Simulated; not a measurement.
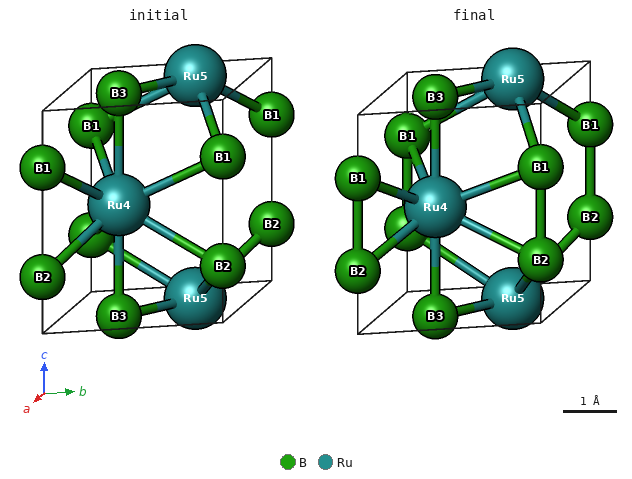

The structure of crystalline B$_{3}$Ru$_{2}$ (a generated structure, set up in P-6m2) (coarse preliminary run) before (left) and after (right) a relaxation, at one scale.

A ball-and-stick model of the cell of the calculation, seen slightly off an axis.

Level of theory: DFT PBE, scalar-relativistic, plane waves, PAW. Set-up: plane-wave cutoff 420 eV; k-point mesh 6 × 6 × 4; occupations gaussian; smearing width 0.1 eV; no spin polarisation; cell and atoms relaxed; force threshold 0.04 eV/Å; at most 70 steps.

### Summarise the run.

After 5 accepted moves (6 points after the start) the energy has fallen by 41.0 meV per atom. Largest force component: 0.72 eV/Å at the start, 0.0054 eV/Å at the end. The pressure goes from 2.82 to 0.00 GPa. The SCF was repeated once at an unchanged geometry on a basis and grid sized afresh for the cell, which shifted the energy by 0.2 meV per atom at most. The largest moves relative to the cell, 0.15 Å, are those of B1 and B2. B2 goes along +c. Ru stays in place. The drawn cell changes as follows: a = b 3.535 → 3.586 Å (+1.4 %), c 4.341 → 4.277 Å (−1.5 %); the volume changes by +1.4 %. Among the contacts that change: B1–B2 2.131 → 1.803 Å, B1–Ru5 2.321 → 2.412 Å, B1–Ru4 2.302 → 2.258 Å, B3–Ru4 2.171 → 2.138 Å. Among the angles between lasting bonds that change: Ru4–B2–Ru5 179.1° → 172.7°, Ru4–B2–Ru4 100.3° → 105.1°, Ru5–B2–Ru5 99.2° → 96.0°. The space group stays P-6m2 (No. 187). Cost: 37 s on 1 thread of Intel(R) Xeon(R) Processor @ 2.50GHz (Skylake/Cascade Lake), on a shared host, peak memory 0.36 GiB.
